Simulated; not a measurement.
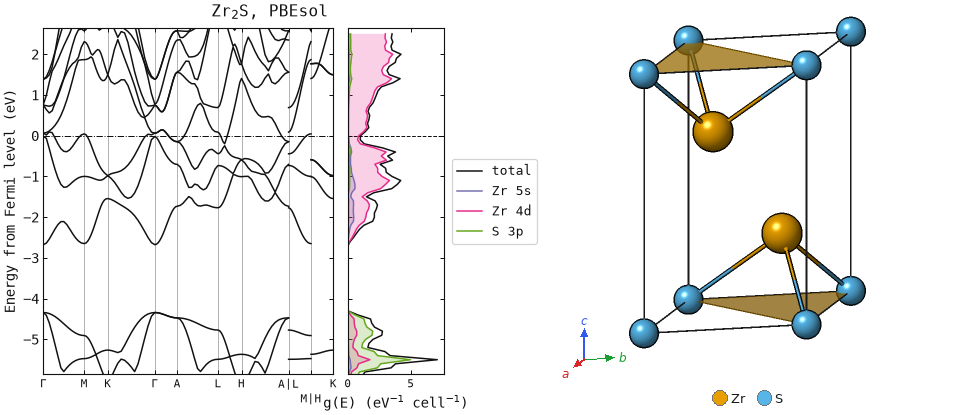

Describe the figure.

Band structure and density of states of Zr₂S, space group P-3m1, 3 atoms in the cell, beside the structure. Level of theory: DFT PBEsol, scalar-relativistic, plane waves, PAW, no spin polarisation, 18×18×8 k mesh, 420 eV cutoff. Energies are counted from the Fermi level. The partial curves are projected on Löwdin-orthogonalised atomic shells.

A metal: bands cross the Fermi level along this path. The last band that the electron count would fill rises to 0.14 eV above the Fermi level between Γ and A, leaving holes there, and the next band dips to 0.20 eV below it between L and H, holding electrons: an overlap of 0.34 eV, small enough to call it a semimetal. At K the nearest levels lie 0.98 eV below and 1.50 eV above the Fermi level. The density of states at the Fermi level isn't well fixed here: it changes fast, and within 0.3 eV it runs from 0.98 to 2.8 per eV and cell.

The structure is an invented one, so it need not be a known or stable phase.

Run time: a run of the PBEsol single point behind this (3 atoms in its input) took 60 s of wall time on one thread of Arm Neoverse V2, with a peak memory of 0.65 GiB. The host was shared, and the program was a development build.
